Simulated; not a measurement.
Run report: AlGa₃N₄, molecular dynamics (part 3 of 3)

Continued. System: AlGa₃N₄ (disordered cell, 16 atoms in the cell). Method: DFT PBEsol, scalar-relativistic, plane waves, PAW, no spin polarisation; cutoff 320 eV, 1×1×1 k-mesh, Fermi–Dirac smearing of 0.3275 eV. It belongs to a series of runs on one base structure; here: Langevin dynamics at 3800 K from a random packing.

Geometry of the input (Å; fractional positions):
```
5.8443  0.0295  0.0072
0.0295  5.8328  0.1297
0.0072  0.1297  5.8622
Al 0.6221  0.4196  0.5572
Al 0.2867  0.0118  0.2681
Ga 0.1232  0.2809  0.9070
Ga 0.6866  0.0177  0.8918
Ga 0.2561  0.7625  0.8066
Ga 0.9407  0.6525  0.1040
Ga 0.4816  0.5778  0.1543
Ga 0.1318  0.4209  0.4481
N  0.7158  0.2829  0.0759
N  0.3283  0.0992  0.7022
N  0.7000  0.7750  0.2819
N  0.9090  0.6461  0.7823
N  0.0018  0.9925  0.9705
N  0.7988  0.0851  0.5392
N  0.2403  0.7529  0.4905
N  0.4087  0.4873  0.8572
```

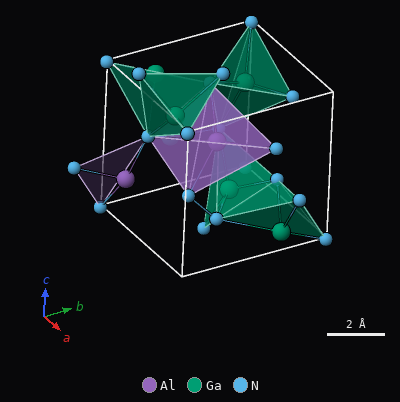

*The geometry at step 18 of the log (polyhedral view of the cell of the calculation, seen at an oblique angle; polyhedra are completed across the faces of the cell).*

## Trajectory as extended XYZ, continued
```
16
Lattice="5.8443 0.0295 0.0072 0.0295 5.8328 0.1297 0.0072 0.1297 5.8622" Properties=species:S:1:pos:R:3:forces:R:3 step=12 time_fs=24.0 energy=-26522.41010 temperature=4348.4 pressure_GPa=4.05
Al    3.4966    2.5207    3.5383    1.0878  -0.1100   1.6870
Al    1.5519    0.1302    1.5622    0.5931  -0.8953   2.5366
Ga    0.7648    1.6234    5.3515    0.0203   2.3781  -1.9865
Ga    4.1198    0.4637    5.3985   -1.2328   0.2603   0.5966
Ga    1.7073    4.6794    4.7468   -0.7713   1.1470  -1.6963
Ga    5.7155    4.0081    0.7228   -2.7028  -1.7625   0.6838
Ga    2.9161    3.4498    1.1158   -1.6670  -1.4637  -1.2285
Ga    0.8460    2.4325    2.7394   -1.9725  -4.6784   0.0157
N     4.1848    2.1367    0.6612    2.3551  -2.1699   0.9792
N     2.2826    0.6862    3.9941    0.8519  -0.5516  -0.1658
N     4.0931    4.6121    1.7572    0.8366   1.6813  -0.2279
N     5.3019    3.9413    4.0258   -0.5512  -1.0826   1.2642
N     0.2285    5.8734    5.9743    0.3269  -1.0348   0.9944
N     4.1344    1.0860    2.4757    0.1331   1.3246  -1.3357
N     1.0584    4.1604    2.8681    0.5513   4.2282  -1.4641
N     2.1093    2.8023    5.2839    2.1427   2.7275  -0.6530
16
Lattice="5.8443 0.0295 0.0072 0.0295 5.8328 0.1297 0.0072 0.1297 5.8622" Properties=species:S:1:pos:R:3:forces:R:3 step=13 time_fs=26.0 energy=-26522.91478 temperature=4219.0 pressure_GPa=2.80
Al    3.4775    2.5492    3.5558    1.4744  -0.6415   1.3685
Al    1.5423    0.1328    1.5973    0.6607  -0.8944   2.2956
Ga    0.7641    1.6228    5.3540    0.9018   3.1153  -2.1376
Ga    4.1273    0.4748    5.4192   -1.2714   0.3421   0.6002
Ga    1.7265    4.6834    4.7391   -0.9298   1.3004  -1.8297
Ga    5.7274    4.0164    0.7235   -2.7659  -1.8556   0.8613
Ga    2.9257    3.4624    1.1247   -1.6599  -1.3663  -1.1426
Ga    0.8636    2.3949    2.7317   -1.8888  -4.2288   0.1751
N     4.2161    2.1591    0.7291    2.3974  -2.6828   1.3806
N     2.3102    0.6739    3.9542    0.5215  -0.4040   0.1325
N     4.0824    4.6451    1.7697    0.7488   1.7690  -0.3459
N     5.3013    3.9642    3.9891   -0.5245  -0.9471   1.2483
N     0.2162    5.8815    5.9933    0.5347  -0.9655   0.9692
N     4.1424    1.1092    2.4011    0.1445   2.1128  -1.4481
N     1.0379    4.1441    2.8252    0.3170   3.7709  -1.2483
N     2.1431    2.8560    5.3037    1.3393   1.5746  -0.8791
16
Lattice="5.8443 0.0295 0.0072 0.0295 5.8328 0.1297 0.0072 0.1297 5.8622" Properties=species:S:1:pos:R:3:forces:R:3 step=14 time_fs=28.0 energy=-26523.39801 temperature=4275.0 pressure_GPa=1.90
Al    3.4612    2.5778    3.5690    1.8117  -0.9740   1.1606
Al    1.5326    0.1366    1.6346    0.7316  -0.9587   2.0096
Ga    0.7649    1.6263    5.3520    1.2443   3.2018  -2.1126
Ga    4.1340    0.4906    5.4411   -1.2653   0.3920   0.5527
Ga    1.7459    4.6910    4.7281   -1.0918   1.4321  -1.8611
Ga    5.7368    4.0242    0.7303   -2.7901  -2.0284   1.0231
Ga    2.9313    3.4772    1.1379   -1.6120  -1.5146  -1.2406
Ga    0.8773    2.3563    2.7204   -1.8175  -3.5140   0.3827
N     4.2514    2.1745    0.7930    2.1782  -3.0172   1.6807
N     2.3397    0.6437    3.9061    0.2472  -0.1801   0.3783
N     4.0685    4.6733    1.7813    0.6984   1.9405  -0.3550
N     5.2945    3.9877    3.9569   -0.4875  -0.8543   1.1715
N     0.2069    5.8780    6.0141    0.8820  -0.4317   0.7646
N     4.1561    1.1251    2.3345    0.2906   2.7551  -1.5228
N     1.0206    4.1328    2.7823    0.0592   3.0737  -1.0319
N     2.1744    2.9051    5.3102    0.9200   0.6776  -0.9994
16
Lattice="5.8443 0.0295 0.0072 0.0295 5.8328 0.1297 0.0072 0.1297 5.8622" Properties=species:S:1:pos:R:3:forces:R:3 step=15 time_fs=30.0 energy=-26523.87635 temperature=4604.0 pressure_GPa=1.49
Al    3.4493    2.6065    3.5824    2.1010  -1.0860   1.0713
Al    1.5280    0.1370    1.6699    0.8151  -1.0588   1.6706
Ga    0.7687    1.6328    5.3426    1.2664   2.9138  -1.9868
Ga    4.1368    0.5127    5.4629   -1.1671   0.3759   0.5114
Ga    1.7639    4.7014    4.7159   -1.2952   1.5264  -1.8386
Ga    5.7488    4.0324    0.7386   -2.8170  -2.2634   1.2007
Ga    2.9346    3.4910    1.1547   -1.3601  -1.6440  -1.3445
Ga    0.8898    2.3168    2.7083   -1.7861  -2.5130   0.6383
N     4.2977    2.1869    0.8606    1.6730  -3.2153   1.9012
N     2.3660    0.6001    3.8747    0.0997   0.1320   0.5039
N     4.0597    4.7060    1.7903    0.5192   2.0004  -0.4648
N     5.2772    4.0108    3.9240   -0.5105  -0.8641   1.0838
N     0.2016    5.8680    6.0308    1.2194   0.3763   0.4246
N     4.1580    1.1370    2.2835    0.5292   3.2505  -1.6037
N     1.0073    4.1315    2.7246   -0.0596   2.1364  -0.8394
N     2.1992    2.9548    5.3099    0.7709  -0.0652  -0.9280
16
Lattice="5.8443 0.0295 0.0072 0.0295 5.8328 0.1297 0.0072 0.1297 5.8622" Properties=species:S:1:pos:R:3:forces:R:3 step=16 time_fs=32.0 energy=-26524.26361 temperature=4249.3 pressure_GPa=0.68
Al    3.4422    2.6313    3.5942    2.3267  -1.0951   1.0616
Al    1.5224    0.1361    1.7028    0.9369  -1.1921   1.3016
Ga    0.7724    1.6403    5.3277    1.1313   2.4799  -1.8435
Ga    4.1397    0.5382    5.4845   -1.0224   0.2782   0.4560
Ga    1.7746    4.7090    4.7016   -1.5058   1.5394  -1.7366
Ga    5.7622    4.0399    0.7479   -2.8718  -2.5448   1.3740
Ga    2.9347    3.5018    1.1745   -0.9725  -1.6556  -1.4347
Ga    0.9055    2.2780    2.6974   -1.7983  -1.3289   0.8826
N     4.3472    2.1963    0.9317    1.0124  -3.3090   2.0243
N     2.3896    0.5507    3.8625    0.0670   0.5314   0.4908
N     4.0467    4.7481    1.8006    0.2292   1.9139  -0.7079
N     5.2623    4.0400    3.8925   -0.5616  -0.9440   0.9919
N     0.2055    5.8523    6.0429    1.4663   1.2919   0.0447
N     4.1527    1.1458    2.2427    0.8803   3.6287  -1.6008
N     1.0014    4.1439    2.6586   -0.1390   1.0163  -0.6083
N     2.2146    2.9960    5.3063    0.8210  -0.6100  -0.6966
16
Lattice="5.8443 0.0295 0.0072 0.0295 5.8328 0.1297 0.0072 0.1297 5.8622" Properties=species:S:1:pos:R:3:forces:R:3 step=17 time_fs=34.0 energy=-26524.61092 temperature=4452.9 pressure_GPa=0.91
Al    3.4471    2.6549    3.6042    2.4806  -1.0461   1.1189
Al    1.5134    0.1343    1.7388    1.0852  -1.3480   0.9291
Ga    0.7758    1.6465    5.3143    0.9784   2.0591  -1.7052
Ga    4.1423    0.5620    5.5109   -0.8331   0.0990   0.3596
Ga    1.7805    4.7158    4.6805   -1.6962   1.2091  -1.4431
Ga    5.7786    4.0454    0.7595   -2.9577  -2.8842   1.4451
Ga    2.9313    3.5091    1.1927   -0.4932  -1.4766  -1.4427
Ga    0.9237    2.2450    2.6880   -1.7812  -0.4051   1.1062
N     4.3939    2.1972    1.0087    0.3188  -3.3957   2.1303
N     2.4041    0.5090    3.8601    0.0814   0.9814   0.2629
N     4.0275    4.8003    1.8099   -0.1872   1.7037  -1.0042
N     5.2526    4.0731    3.8698   -0.6357  -1.0430   0.9040
N     0.2182    5.8286    6.0487    1.6747   2.2398  -0.3421
N     4.1565    1.1576    2.2039    1.3262   3.9331  -1.5260
N     0.9948    4.1534    2.5946   -0.1981   0.1479  -0.2538
N     2.2385    3.0192    5.3025    0.8382  -0.7744  -0.5398
16
Lattice="5.8443 0.0295 0.0072 0.0295 5.8328 0.1297 0.0072 0.1297 5.8622" Properties=species:S:1:pos:R:3:forces:R:3 step=18 time_fs=36.0 energy=-26525.04438 temperature=4622.0 pressure_GPa=1.79
Al    3.4573    2.6803    3.6179    2.5562  -0.9181   1.2511
Al    1.5076    0.1265    1.7721    1.2131  -1.4293   0.5999
Ga    0.7822    1.6529    5.2974    0.8869   1.8166  -1.6201
Ga    4.1434    0.5818    5.5410   -0.6136  -0.1710   0.1689
Ga    1.7845    4.7260    4.6578   -1.9193   0.5081  -0.9729
Ga    5.7954    4.0505    0.7765   -3.0185  -2.9240   1.2148
Ga    2.9278    3.5202    1.2082   -0.1087  -1.2358  -1.3285
Ga    0.9412    2.2136    2.6762   -1.6639   0.3702   1.3312
N     4.4301    2.1840    1.0895   -0.4162  -3.5145   2.2026
N     2.4064    0.4772    3.8659    0.2406   1.5814  -0.1896
N     4.0131    4.8579    1.8011   -0.5359   1.4973  -1.2876
N     5.2403    4.1025    3.8528   -0.7623  -1.1713   0.8366
N     0.2391    5.8138    6.0439    1.7741   2.6986  -0.5680
N     4.1635    1.1759    2.1513    1.7608   4.1357  -1.3510
N     0.9847    4.1604    2.5360   -0.1583  -0.5206   0.2216
N     2.2705    3.0364    5.3064    0.7655  -0.7228  -0.5097
16
Lattice="5.8443 0.0295 0.0072 0.0295 5.8328 0.1297 0.0072 0.1297 5.8622" Properties=species:S:1:pos:R:3:forces:R:3 step=19 time_fs=38.0 energy=-26525.46356 temperature=5455.3 pressure_GPa=4.54
Al    3.4747    2.7035    3.6330    2.4592  -0.6724   1.5025
Al    1.5051    0.1121    1.8004    1.3378  -1.3600   0.3294
Ga    0.7878    1.6647    5.2760    0.8564   1.7168  -1.5943
Ga    4.1437    0.6001    5.5715   -0.4160  -0.5448  -0.1900
Ga    1.7875    4.7385    4.6385   -2.1991  -0.3640  -0.4248
Ga    5.8096    4.0559    0.8005   -3.0673  -2.4403   0.5472
Ga    2.9242    3.5368    1.2257   -0.0767  -1.1142  -1.1620
Ga    0.9567    2.1816    2.6641   -1.3905   1.1275   1.5888
N     4.4708    2.1690    1.1704   -1.1167  -3.2323   1.8232
N     2.4047    0.4482    3.8760    0.5561   2.3687  -0.8091
N     3.9936    4.9079    1.7746   -0.5838   1.4381  -1.4931
N     5.2233    4.1221    3.8410   -0.9230  -1.3094   0.7788
N     0.2672    5.8164    6.0313    1.6930   2.4843  -0.5621
N     4.1628    1.2031    2.0813    2.1108   3.8068  -0.7022
N     0.9626    4.1774    2.4778    0.0875  -1.1180   0.8672
N     2.3006    3.0622    5.3234    0.6721  -0.7848  -0.4995
16
Lattice="5.8443 0.0295 0.0072 0.0295 5.8328 0.1297 0.0072 0.1297 5.8622" Properties=species:S:1:pos:R:3:forces:R:3 step=20 time_fs=40.0 energy=-26525.63620 temperature=6356.0 pressure_GPa=8.79
Al    3.5047    2.7274    3.6510    2.1830  -0.3075   1.8764
Al    1.5017    0.0918    1.8278    1.5053  -1.2133   0.0896
Ga    0.7889    1.6812    5.2530    0.8438   1.6777  -1.6090
Ga    4.1378    0.6180    5.6029   -0.2297  -1.0389  -0.7267
Ga    1.7917    4.7545    4.6217   -2.5022  -1.4768   0.2470
Ga    5.8245    4.0577    0.8299   -3.2452  -1.6641  -0.7060
Ga    2.9209    3.5556    1.2456   -0.3495  -0.9238  -0.9155
Ga    0.9720    2.1487    2.6481   -0.9880   1.7941   1.9238
N     4.5268    2.1545    1.2479   -1.0590  -1.3418   0.1442
N     2.4017    0.4226    3.8821    0.9461   3.3025  -1.5842
N     3.9613    4.9588    1.7475   -0.4322   1.3840  -1.5779
N     5.1999    4.1278    3.8336   -1.1376  -1.4467   0.7864
N     0.3024    5.8288    6.0185    1.4397   1.9206  -0.3878
N     4.1707    1.2494    2.0115    1.7644   1.7666   1.2634
N     0.9404    4.1924    2.4166    0.6704  -1.5575   1.7058
N     2.3285    3.0894    5.3508    0.5908  -0.8712  -0.5296
16
Lattice="5.8443 0.0295 0.0072 0.0295 5.8328 0.1297 0.0072 0.1297 5.8622" Properties=species:S:1:pos:R:3:forces:R:3 step=21 time_fs=42.0 energy=-26525.21919 temperature=5862.6 pressure_GPa=12.88
Al    3.5386    2.7528    3.6715    1.8084   0.0392   2.2433
Al    1.4990    0.0748    1.8551    1.6986  -1.1467  -0.1974
Ga    0.7847    1.7019    5.2231    0.8518   1.6778  -1.6438
Ga    4.1255    0.6365    5.6328   -0.0881  -1.5778  -1.3512
Ga    1.7956    4.7746    4.6024   -2.7708  -2.6965   1.0006
Ga    5.8407    4.0560    0.8615   -3.7237  -0.8257  -2.6009
Ga    2.9169    3.5771    1.2663   -0.8004  -0.6919  -0.6343
Ga    0.9882    2.1175    2.6305   -0.5748   2.3779   2.2820
N     4.5824    2.1258    1.2992    1.1573   3.6395  -3.7470
N     2.4055    0.4086    3.8819    1.3588   4.1521  -2.3205
N     3.9261    5.0132    1.7089   -0.2297   1.3600  -1.5961
N     5.1701    4.1259    3.8251   -1.3135  -1.5659   0.8801
N     0.3442    5.8499    6.0037    1.0642   1.1980  -0.0765
N     4.1915    1.2999    1.9543   -0.5791  -3.3906   5.5489
N     0.9268    4.1990    2.3600    1.6065  -1.7315   2.8467
N     2.3491    3.1063    5.3836    0.5341  -0.8147  -0.6341
16
Lattice="5.8443 0.0295 0.0072 0.0295 5.8328 0.1297 0.0072 0.1297 5.8622" Properties=species:S:1:pos:R:3:forces:R:3 step=22 time_fs=44.0 energy=-26524.53606 temperature=5501.4 pressure_GPa=16.21
Al    3.5751    2.7775    3.6976    1.4612   0.1575   2.3210
Al    1.5046    0.0579    1.8780    1.8678  -1.0838  -0.5005
Ga    0.7807    1.7266    5.1905    0.8605   1.5462  -1.6518
Ga    4.1139    0.6523    5.6611    0.0268  -1.9482  -1.8358
Ga    1.7983    4.7934    4.5782   -2.9405  -3.6444   1.6623
Ga    5.8534    4.0522    0.8925   -4.7440  -0.2350  -4.9906
Ga    2.9150    3.5988    1.2849   -1.0135  -0.5726  -0.3255
Ga    1.0078    2.0936    2.6186   -0.3127   2.7383   2.5051
N     4.6361    2.0957    1.3095    4.2686   8.0528  -7.2743
N     2.4174    0.4112    3.8835    1.6356   4.6325  -2.7487
N     3.8992    5.0691    1.6470   -0.2150   1.3444  -1.5892
N     5.1347    4.1158    3.8213   -1.3351  -1.5854   1.0874
N     0.3882    5.8739    5.9933    0.7454   0.6195   0.1507
N     4.2051    1.3284    1.9169   -3.7528  -7.7224   9.5427
N     0.9139    4.1947    2.3092    3.0351  -1.6409   4.5252
N     2.3641    3.1110    5.4225    0.4117  -0.6553  -0.8778
16
Lattice="5.8443 0.0295 0.0072 0.0295 5.8328 0.1297 0.0072 0.1297 5.8622" Properties=species:S:1:pos:R:3:forces:R:3 step=23 time_fs=46.0 energy=-26524.48705 temperature=5758.4 pressure_GPa=16.98
Al    3.6194    2.8045    3.7274    1.0545  -0.0514   2.0815
Al    1.5106    0.0432    1.8969    2.0133  -1.1647  -0.8246
Ga    0.7810    1.7518    5.1607    0.8723   1.2801  -1.5783
Ga    4.1025    0.6628    5.6921    0.2061  -1.8946  -2.1205
Ga    1.7961    4.8107    4.5483   -3.0203  -4.2024   2.1705
Ga    5.8603    4.0432    0.9221   -6.4299   0.0431  -7.7410
Ga    2.9160    3.6194    1.3000   -0.7309  -0.3708   0.0425
Ga    1.0259    2.0729    2.6087   -0.2497   2.9829   2.6229
N     4.6910    2.0850    1.2910    3.8496   5.7243  -6.0341
N     2.4315    0.4272    3.8873    1.6928   4.8004  -2.8159
N     3.8755    5.1376    1.5761   -0.4934   1.0181  -1.4567
N     5.0954    4.1012    3.8234   -1.0560  -1.3694   1.3586
N     0.4246    5.8942    5.9845    0.5419   0.2012   0.2359
N     4.2064    1.3329    1.9099   -3.4533  -5.1060   8.5540
N     0.9106    4.1726    2.2570    5.0209  -1.3141   6.7752
N     2.3828    3.1184    5.4621    0.1818  -0.5750  -1.2698
16
Lattice="5.8443 0.0295 0.0072 0.0295 5.8328 0.1297 0.0072 0.1297 5.8622" Properties=species:S:1:pos:R:3:forces:R:3 step=24 time_fs=48.0 energy=-26524.69362 temperature=5119.7 pressure_GPa=15.09
Al    3.6635    2.8342    3.7565    0.4400  -0.5738   1.7409
Al    1.5180    0.0356    1.9222    2.1509  -1.4988  -1.1815
Ga    0.7835    1.7759    5.1337    0.8780   1.0077  -1.3953
Ga    4.0881    0.6694    5.7208    0.4691  -1.2980  -2.5316
Ga    1.7833    4.8222    4.5218   -2.8932  -4.0876   2.4304
Ga    5.8633    4.0349    0.9497   -8.3083   0.1832 -10.0463
Ga    2.9164    3.6366    1.3124   -0.1792  -0.0474   0.4075
Ga    1.0420    2.0548    2.6012   -0.3722   3.2114   2.6490
N     4.7406    2.0870    1.2659    1.4268   1.2816  -3.1402
N     2.4487    0.4515    3.8916    1.4985   4.4419  -2.4949
N     3.8417    5.2153    1.5051   -0.9077   0.3091  -0.9449
N     5.0577    4.0905    3.8194   -0.4217  -0.8093   1.6056
N     0.4569    5.9152    5.9778    0.3709  -0.2125   0.2796
N     4.2052    1.3284    1.9385   -1.1441  -0.4764   5.5566
N     0.9263    4.1350    2.2153    7.0402  -0.8733   8.8155
N     2.4052    3.1234    5.4993   -0.0492  -0.5590  -1.7509
```

## Summary

```csv
quantity,value
outcome,finished
mean temperature over the second half,4986 K
trajectory,"24 steps, 48 fs"
ensemble,nvt_langevin
temperature in the input,3800.0 K
time step,2.0 fs
electrons treated,124
potential energy (free energy of the electrons) (last step),−26524.6936 eV
Fermi energy (last step),8.920 eV
pressure (without the kinetic term) (last step),9.43 GPa
largest force (length of the vector) (last step),13.038 eV/Å
wall time,18 s (CPU time 22 s)
peak memory,0.36 GiB
```

The k-point mesh is coarse (a preliminary or cheap run), so energies and forces are approximate. The program warns: the cutoff is below the recommended one; the SCF threshold is loose for the printed forces; the SCF threshold is looser than advised for the printed stress. So short a trajectory is not equilibrated. The logged temperature at the start can lie below the typed one, since it is counted over all degrees of freedom. The mean temperature stays far from the 3800 K of the thermostat over the second half: the run isn't equilibrated.

Hardware used: 2 threads of AMD EPYC 7R13 (Zen 3). The host was shared, and the program was a development build.
